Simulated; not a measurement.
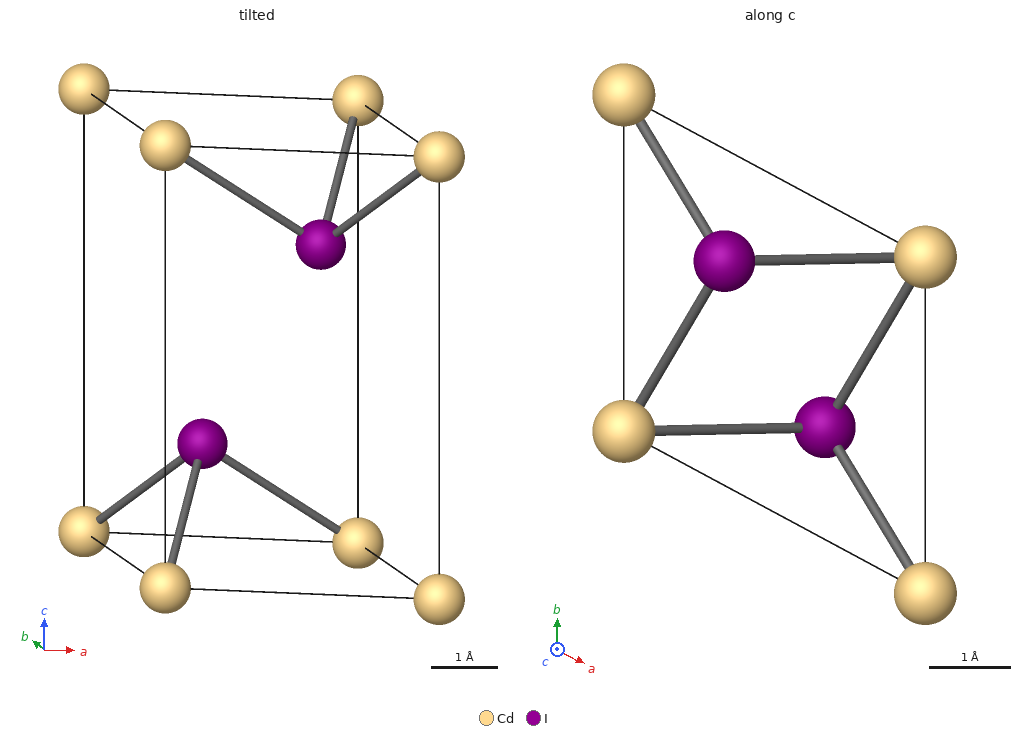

The structure above is drawn in ball-and-stick style and viewed slightly off an axis and along the c axis. Atoms at the boundary of the unit cell (the box) are drawn once for each face, edge or corner they touch.

CdI₂, a = 4.248 Å, b = 4.174 Å, c = 6.895 Å, α = 90.00°, β = 90.00°, γ = 118.27°. Strictly the space group is P-1 (No. 2, within 0.01 Å). It is a distorted form of a primitive hexagonal structure, space group P-3m1 (No. 164) within 0.45 Å: cadmium iodide (CdI₂, 1T) type. It goes back to a structure type filled with these elements by a generator (whether the compound takes this form wasn't checked). The cell was then strained or its atoms displaced on purpose. It went into a calculation with the program.

This one geometry was computed with an electronic-structure code (DFT, plane waves, PAW) at three levels of theory: r2SCAN, PBE and HSE06.

Q: How does the band gap change with the level of theory?

A: PBE: a gap of 2.18 eV, indirect; r2SCAN: a gap of 2.62 eV, indirect; HSE06: a gap of 3.12 eV, indirect.

Q: Collect the results in a table.

A:
| level | cutoff (eV) | k-mesh of the run's cell | gap (eV) | pressure (GPa) |
| --- | --- | --- | --- | --- |
| r2SCAN | 500 | 12×12×4 | 2.62 | 0.9 |
| PBE | 420 | 12×12×4 | 2.18 | 1.6 |
| HSE06 | 420 | 6×6×4 | 3.12 | 0.8 |

Gaps are taken on the k-mesh or band path of each run.

Wall-clock times with 3 atoms in the input: PBE single point, 19 s; r2SCAN single point, 43 s; HSE06 single point, 3.5 min. They ran on 4 threads of Arm Neoverse V1. Launch command: `dft run input.yaml --threads 4 --pin off --max-ram 4608MiB --backend cpu --events-out ev --progress --plain --runs-dir out`. Each time covers all that its run computed. The hosts were shared, and the program was a development build.
